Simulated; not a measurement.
## SrGeO3: band-structure calculation (part 1 of 2)

- system: SrGeO3 (P4/mmm, 5 atoms in the cell)
- method: DFT, HSE06, plane waves, PAW, no spin polarisation (unnamed code)

The structure was built on a prototype by a generator; it need not be a known phase. The geometry comes from this level: r2SCAN (a point of a series of strains). It belongs to a series of runs on one base structure; here: epitaxial_xy strain -0.5%.

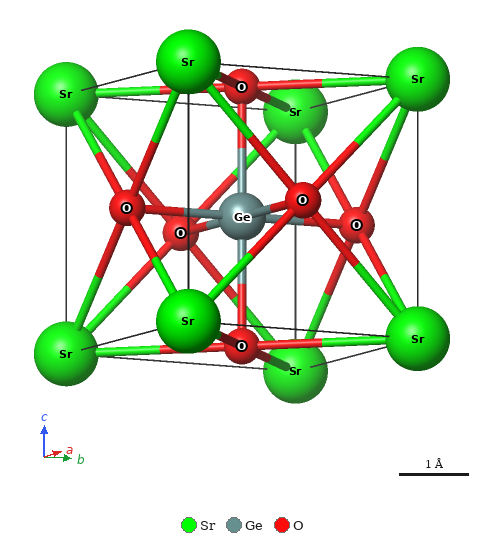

The structure (ball-and-stick view of the cell of the calculation, seen at an oblique angle).

## Input
```yaml
crystal:
  lattice:
    - [3.7838054986, 0.0, 0.0]
    - [0.0, 3.7838054986, 0.0]
    - [0.0, 0.0, 3.8173914357]
  atoms:
    - { symbol: Sr, position: [0.0, 0.0, 0.0] }
    - { symbol: Ge, position: [0.5, 0.5, 0.5] }
    - { symbol: O, position: [0.5, 0.5, 0.0] }
    - { symbol: O, position: [0.5, 0.0, 0.5] }
    - { symbol: O, position: [0.0, 0.5, 0.5] }
kpoints:
  mp_grid: { grid: [4, 4, 4] }
  band_path:
    path: [[0.0, 0.0, 0.0], [0.0, 0.5, 0.0], [0.5, 0.5, 0.0], [0.5, 0.5, 0.5]]
    npoints: 1
hamiltonian:
  xc: hse06
scf:
  occupations: { method: fixed }
  n_extra_bands: 5
output:
  forces: true
  stress: true
  eigenvalues: true
  write_density: true
  write_potential: true
  elf: true
  volumetric_format: npy
```

Run on 4 threads of AMD EPYC (Zen 3), 189 GiB of memory available, shared host.

Run as:
```bash
dft run input.yaml --threads 4 --pin off --max-ram 4608MiB --backend cpu --events-out ev --progress --plain --runs-dir out
```

## What the program printed
```
Warning: output.stress: scf.convergence.dr2_threshold = 1e-7 eV (the SCF's general default) is looser than the 5e-10 eV advised for a printed stress (1e-10 eV for each atom of the cell: 5). What an SCF threshold leaves in a stress goes as its square root, and in the free energy as the threshold itself, and one threshold admits the most on a small cell: of the crystals measured, under no hybrid functional and no lock of the moments, on runs that ended without the residual-converged pass, on stresses that held no estimate of that error, the worst erred by over 100 MPa in a component at 1e-7 eV an atom and by under 5 at 1e-10. Set scf.convergence.dr2_threshold to 5e-10 eV or tighter. The threshold is an SCF's pass mark: one that does not reach it within its budget of iterations ends unconverged, or closes short of it on a stop that the run arms, and scf.convergence.dr2_threshold's page says what that costs each kind of run
Warning: output.stress: scf.exx.energy_threshold = 1e-6 eV is looser than the 5e-8 eV advised for a stress under a hybrid functional (1e-8 eV for each atom of the cell: 5). Every SCF of the exchange loop can meet its threshold on dr2 while the loop round them stops early: no threshold on dr2 bounds what that leaves in the stress. Set scf.exx.energy_threshold to 5e-8 eV or tighter. The threshold is the loop's pass mark: a loop that does not reach it within its budget of cycles ends unconverged, and scf.exx.energy_threshold's page has the law
scf.n_extra_bands = 5 over 21 filled bands (N_el = 42.0): the run solves 26 bands
Engine: dft, x86_64-unknown-linux-gnu
Pseudopotentials: kind: paw
Pseudopotential: Sr, paw, valence charge 10, recommended cutoff 420 eV (normal), Sr.paw
Pseudopotential: Ge, paw, valence charge 14, recommended cutoff 420 eV (normal), Ge.paw
Pseudopotential: O, paw, valence charge 6, recommended cutoff 420 eV (normal), O.paw
Functional definition: HSE06
  parameter a = 0.25
  parameter omega = 0.11/bohr
  exchange = pbe_x - a*pbe_x_sr(omega) + a*exact_x_sr(omega)
  correlation = pbe_c
davidson cushion auto → on  (no smearing: the cushion is to keep the highest requested band from converging to the state above it; pin scf.eigensolver.cushion to override)
Crystal: 5 atoms, lattice volume = 54.654 Å³
Basis set: ecut = 420 eV, 1037 PW (Γ), exchange–correlation on 54×54×54 points (8 copies of the dense FFT grid, shifted against one another)
Bands: 26, of which v1, the nominal top of the filled ones, is band 21 counted from 1 (20 counted from 0)
Symmetry: 16 space group operations
Space group: P4/mmm (ITA 123), of the structure as read, at distance tolerance 3.8e-5 Å
k-points: 18 of 64
Non-local potential: Sr, projectors of the file, l = 0: 3, l = 1: 2, l = 2: 2
Non-local potential: Ge, projectors of the file, l = 0: 2, l = 1: 2, l = 2: 3, l = 3: 1
Non-local potential: O, projectors of the file, l = 0: 2, l = 1: 2, l = 2: 1
PAW form: soft (Blöchl's): semilocal exchange-correlation on the pseudo side does not see the compensation charge
PAW frozen core: Sr, regenerated for the run's functional, and the local potential with it (the file was generated under x = pbe(κ = 0.804, μ = 0.2195149727645171), c = pbe(β = 0.06672455060314922))
PAW frozen core: Ge, regenerated for the run's functional, and the local potential with it (the file was generated under x = pbe(κ = 0.804, μ = 0.2195149727645171), c = pbe(β = 0.06672455060314922))
PAW frozen core: O, regenerated for the run's functional, and the local potential with it (the file was generated under x = pbe(κ = 0.804, μ = 0.2195149727645171), c = pbe(β = 0.06672455060314922))
PAW one-centre angular grid: Sr, 110 points (default); XC on 64 Gauss nodes
PAW one-centre angular grid: Ge, 590 points (default); XC on 64 Gauss nodes
PAW one-centre angular grid: O, 110 points (default); XC on 96 Gauss nodes
Initial density: superposition of atomic densities (neutral atoms: chi_scale 0, normalization atom), corrected by the library's trained network
Initial wavefunctions: pseudopotential atomic-orbital guess
Functional: x = pbe(κ = 0.804, μ = 0.2195149727645171), c = pbe(β = 0.06672455060314922), warm-up for x = pbe(κ = 0.804, μ = 0.2195149727645171) + 0.25 (exact − pbe) at short range (hse, ω = 0.20786987370883472 Å⁻¹), c = pbe(β = 0.06672455060314922); HSE06 as pw.x's `hse` composes it (authors' and Libxc's form: `xc: wpbeh`)
SCF iter   1: F=—  HF=-9544.833197 eV  |F-HF|=—  |Δ(HF+E_count)|=         —  Δρ=1.63e-3  dr2=7.48e-4  ethr=1.77e-3  ⟨swp⟩=9.5  Hψ=2232  notcnv=0
preconditioner: auto → none  [insulator: Δε(μ)=0.389 eV  Ē_g=20.862 eV  n_scr=18 (ndim 8)  ℏωp=32.6 eV  f_vac=0.000]
SCF iter   2: F=—  HF=-9544.834217 eV  |F-HF|=—  |Δ(HF+E_count)|=   1.02e-3  Δρ=8.03e-4  dr2=1.37e-4  ethr=1.78e-6  ⟨swp⟩=6.0  Hψ=1865  notcnv=0  defer=4
SCF iter   3: F=—  HF=-9544.834311 eV  |F-HF|=—  |Δ(HF+E_count)|=   9.41e-5  Δρ=3.73e-4  dr2=3.08e-5  ethr=3.27e-7  ⟨swp⟩=3.3  Hψ=1279  notcnv=0  defer=1
iter 4 solved again at ethr=4.84e-9 eV; its pass at ethr=7.34e-8 eV (dr2=2.03e-6 eV) is discarded
SCF iter   4: F=-9544.834346 eV  HF=-9544.834344 eV  |F-HF|=2.75e-6  |Δ(HF+E_count)|=   3.27e-5  Δρ=9.73e-5  dr2=2.01e-6  ethr=4.84e-9  ⟨swp⟩=3.0  Hψ=2392  notcnv=0
SCF 1 stopped early in 4 iterations: F = -9544.834346 eV  dr2 = 2.01e-6
  greatest PAW one-centre occupation: 0.999 electrons in one spin orbital (limit 2), on the Ge atom at site 1 (counted from 0), in its partial waves of l = 2
Initial density: handed on by an earlier stage of this run
Initial wavefunctions: those handed on with the density
Functional: x = pbe(κ = 0.804, μ = 0.2195149727645171) + 0.25 (exact − pbe) at short range (hse, ω = 0.20786987370883472 Å⁻¹), c = pbe(β = 0.06672455060314922); HSE06 as pw.x's `hse` composes it (authors' and Libxc's form: `xc: wpbeh`)
Exchange kernel: α = 0.2500, screened, ω = 0.2079 Å⁻¹, Wigner–Seitz truncation, v(0) = 1029.2367 eV·Å³, q-mesh 4×4×4, nearest image of the exchange supercell L = 15.14 Å, pair-density grid 20×20×20, without the augmentation charges, whose exchange is taken in its separable form by FFT convolution over the k-point mesh (sized by the pseudopotential files, 25×25×25 at the most), smooth part of the exact exchange by density-matrix convolution
Frozen-core exchange: fock
SCF iter   1: F=—  HF=-9547.984425 eV  |F-HF|=—  |Δ(HF+E_count)|=         —  Δρ=1.14e-2  dr2=3.98e-2  ethr=4.79e-8  ⟨swp⟩=7.9  Hψ=2924  notcnv=0
preconditioner: auto → none  [insulator: Δε(μ)=2.097 eV  Ē_g=22.853 eV  n_scr=18 (ndim 8)  ℏωp=31.8 eV  f_vac=0.000]
SCF iter   2: F=—  HF=-9547.967451 eV  |F-HF|=—  |Δ(HF+E_count)|=   1.70e-2  Δρ=5.46e-3  dr2=6.73e-3  ethr=4.79e-8  ⟨swp⟩=5.8  Hψ=2282  notcnv=0
SCF iter   3: F=—  HF=-9547.982933 eV  |F-HF|=—  |Δ(HF+E_count)|=   1.55e-2  Δρ=2.70e-3  dr2=2.90e-3  ethr=4.79e-8  ⟨swp⟩=5.4  Hψ=2067  notcnv=0
SCF iter   4: F=—  HF=-9547.981996 eV  |F-HF|=—  |Δ(HF+E_count)|=   9.37e-4  Δρ=5.52e-4  dr2=8.68e-5  ethr=4.79e-8  ⟨swp⟩=4.9  Hψ=1849  notcnv=0
SCF iter   5: F=—  HF=-9547.982258 eV  |F-HF|=—  |Δ(HF+E_count)|=   2.63e-4  Δρ=4.35e-4  dr2=9.35e-5  ethr=4.79e-8  ⟨swp⟩=4.0  Hψ=1556  notcnv=0
SCF iter   6: F=-9547.982229 eV  HF=-9547.982231 eV  |F-HF|=1.56e-6  |Δ(HF+E_count)|=   2.73e-5  Δρ=6.69e-5  dr2=4.41e-6  ethr=4.79e-8  ⟨swp⟩=4.0  Hψ=1453  notcnv=0
SCF 2 stopped early in 6 iterations: F = -9547.982229 eV  dr2 = 4.41e-6
hybrid outer 1: dexx = +1.899e-2 eV, tail = 7.86e-5 eV
Exchange kernel: α = 0.2500, screened, ω = 0.2079 Å⁻¹, Wigner–Seitz truncation, v(0) = 1029.2367 eV·Å³, q-mesh 4×4×4, nearest image of the exchange supercell L = 15.14 Å, pair-density grid 20×20×20, without the augmentation charges, whose exchange is taken in its separable form by FFT convolution over the k-point mesh (sized by the pseudopotential files, 25×25×25 at the most), smooth part of the exact exchange by density-matrix convolution
Frozen-core exchange: fock
SCF iter   1: F=—  HF=-9547.982418 eV  |F-HF|=—  |Δ(HF+E_count)|=         —  Δρ=6.61e-5  dr2=9.14e-7  ethr=9.36e-7  ⟨swp⟩=3.0  Hψ=1084  notcnv=0
preconditioner: auto → none  [insulator: Δε(μ)=2.090 eV  Ē_g=22.796 eV  n_scr=18 (ndim 8)  ℏωp=31.8 eV  f_vac=0.000]
SCF iter   2: F=—  HF=-9547.982420 eV  |F-HF|=—  |Δ(HF+E_count)|=   1.81e-6  Δρ=4.27e-5  dr2=5.35e-7  ethr=1.89e-9  ⟨swp⟩=4.3  Hψ=1780  notcnv=0
SCF iter   3: F=—  HF=-9547.982420 eV  |F-HF|=—  |Δ(HF+E_count)|=   1.61e-7  Δρ=1.44e-5  dr2=4.80e-8  ethr=1.19e-9  ⟨swp⟩=3.0  Hψ=1219  notcnv=0
SCF iter   4: F=—  HF=-9547.982420 eV  |F-HF|=—  |Δ(HF+E_count)|=   4.54e-9  Δρ=7.41e-6  dr2=1.80e-8  ethr=1.02e-10  ⟨swp⟩=3.3  Hψ=1268  notcnv=0
SCF iter   5: F=-9547.982420 eV  HF=-9547.982420 eV  |F-HF|=1.43e-9  |Δ(HF+E_count)|=   1.62e-9  Δρ=3.18e-6  dr2=7.94e-9  ethr=3.08e-11  ⟨swp⟩=2.3  Hψ=1054  notcnv=0
SCF 3 converged in 5 iterations: F = -9547.982420 eV  dr2 = 7.94e-9
  Residual-converged pass: ⟨swp⟩=3.1  Hψ=1058  notcnv=0  max |occ|·‖R‖ = 2.4e-6 eV (tolerance 2.4e-6 eV)  dr2=7.86e-9  dr2_onsite=6.23e-10  max |Δocc| = 0.0e0
```

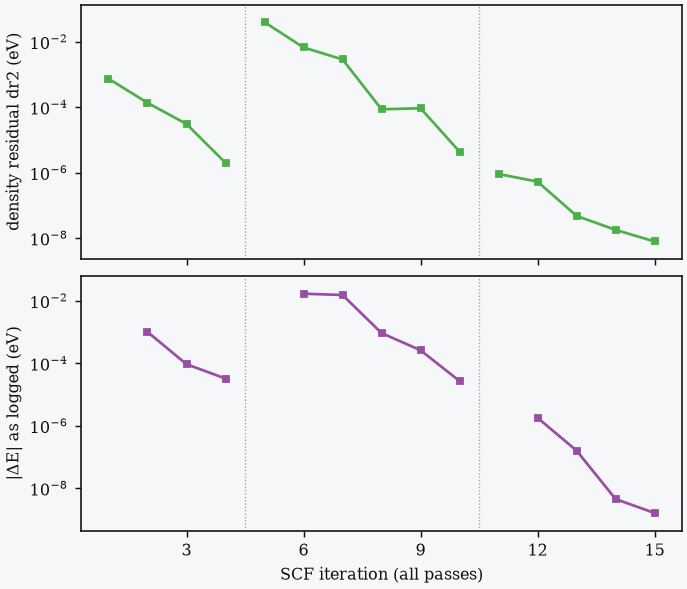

Convergence of the self-consistent field: density residual dr2 and size of the energy change against the SCF iteration. The run starts with a semilocal functional; after that each stretch between dotted lines is one SCF of the hybrid functional between two exact rebuilds of the exchange operator by the outer loop. Early passes are stopped at a loose threshold. The passes take 4, 6 and 5 iterations.

```
hybrid outer 2: dexx = +8.579e-7 eV, tail = 3.84e-8 eV, Δε = 7.31e-3 eV (about 2.26e-4 eV left of the loop's levels)
the search or the solves at the SCF's close seem to have found levels that the self-consistency loop had missed (the run counts 1). By its estimate they hold under 1e-12 electrons; where the run keeps them, the occupations were computed again with them
NSCF: frozen V_eff on 4 k-points
hybrid SCF converged: 2 outer / 11 inner (+4 warm-up), last move |dexx| = 8.58e-7 eV, tail = 3.84e-8 eV
Stability not checked: this state was not tested for a lower state beside it, because the functional holds exact exchange (a hybrid, or Hartree-Fock), whose exchange loop this test does not read (fock_operator; see scf.lower_state_search)
Free energy (F): -9547.982420 eV
Frozen-core exchange: fock
Harris-Foulkes:  -9547.982420 eV  (|F-HF|=1.43e-9)
Internal energy: -9547.982420 eV  (E = F + TS)
E sigma→0 (E₀):  -9547.982420 eV
Fermi energy:    9.714593 eV
--- Per-component energies (eV) ---
  E_band       = -186.911966
  E_kinetic    = 894.832769
  E_local      = -3651.133999  (includes V_loc(G=0)·N_el)
  E_nonlocal   = 769.701347
  E_hartree    = 1443.024831
  E_xc         = -378.906681
  E_vxc        = -409.120891  (∫ρ·V_xc dr)
  E_exx        = -137.881422  (= α·E_x^exact, valence–valence)
  E_paw        = -5157.865874  (= ΣΔE_a)
  E_vpaw       = -401.484054  (= ΣTr[D̂ρ^β])
  E_aug_tail   = 0.007782  (compensation charges beyond the density's cutoff)
  E_ewald      = -3328.943804
  E_core_change = -0.817368  (= ΣΔE_core)
  E_smearing   = -0.000000  (= −TS)
  E_closure    = 0.000000  (closes the sum)
  Σ components = -9547.982420   (vs F -9547.982420, Δ=0.00e0)
--- Forces (eV/Å), atoms counted from 1 ---
  atom   1  Sr    -0.00000000     0.00000000     0.00000000
  atom   2  Ge     0.00000000    -0.00000000    -0.00000000
  atom   3  O     -0.00000000    -0.00000000    -0.00000000
  atom   4  O      0.00000000    -0.00000000    -0.00000000
  atom   5  O      0.00000000     0.00000000     0.00000000
  max |Σ_I F_I| component: 5.68e-29 eV/Å
--- Stress (GPa, compression-positive) ---
        0.843202       0.000000       0.000000
        0.000000       0.843202       0.000000
        0.000000       0.000000      -0.984263
  P = ⅓ Tr σ = 0.2340 GPa (2.340 kbar)
```

Timing: the HSE06 single point behind this (5 atoms in its input) took 48 s (wall time) on 4 threads of AMD EPYC (Zen 3). The machine was shared, so the time is rough. The unnamed code was a development build.
